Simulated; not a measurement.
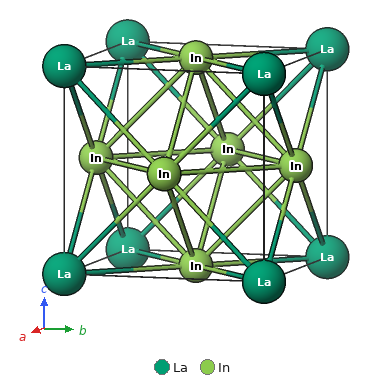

A ball-and-stick rendering, viewed slightly off an axis. The frame is the conventional unit cell; atoms at its boundary are shown with their periodic copies. Cell: a = 4.63 Å, b = 4.63 Å, c = 4.63 Å, α = 90.00°, β = 90.00°, γ = 90.00°.

Where the cell comes from: a generated cell, made by putting these elements into a known structure type (the compound may or may not exist in this form). No relaxation was applied. It went into a calculation with the program.

Q: Describe the crystal.

A: Formula: LaIn$_{3}$. The lattice is primitive cubic and the space group Pm-3m (No. 221). The structure is of the kind named Cu₃Au (L1₂) type. It has 4 atoms to the cell (1 La, 3 In). La bonds to twelve In in a cuboctahedral arrangement at about 3.3 Å. Each In atom has eight In and four La in a cuboctahedral arrangement (about 3.3 Å to In, 3.3 Å to La) around it. The bonds build a three-dimensional framework.

Setup: DFT, PAW plane waves, PBE, spin-orbit; wavefunction cutoff 420 eV, a 7×7×7 mesh of k-points, Fermi-Dirac smearing of 0.1 eV, no moments seeded, so the run stays non-magnetic, spinor wavefunctions.

Q: Does it come out as a metal, or with a gap?

A: A metal: bands cross the Fermi level.

Q: What are the atomic charges by Bader's partition?

A: La +1.04 e; In -0.35 e.

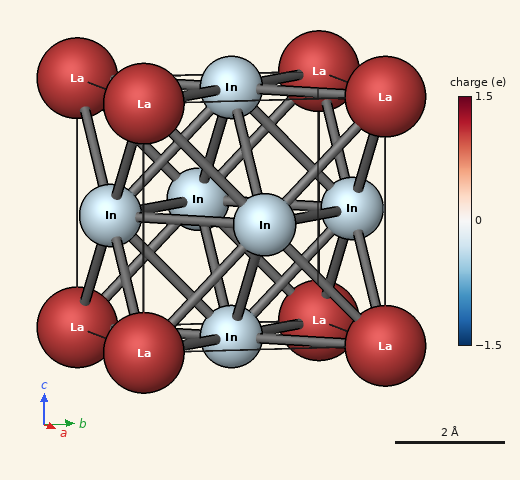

The atoms coloured by those charges. The run's cell of 4 atoms is drawn.

Q: Is the structure relaxed at this level of theory?

A: No. All forces vanish to within 0.01 eV/Å. The pressure is 6.6 GPa, so the cell would expand.

Timing: the run behind this (4 atoms in its input) took 50 s of wall time on 2 threads (processor not recorded). The program was a development build.
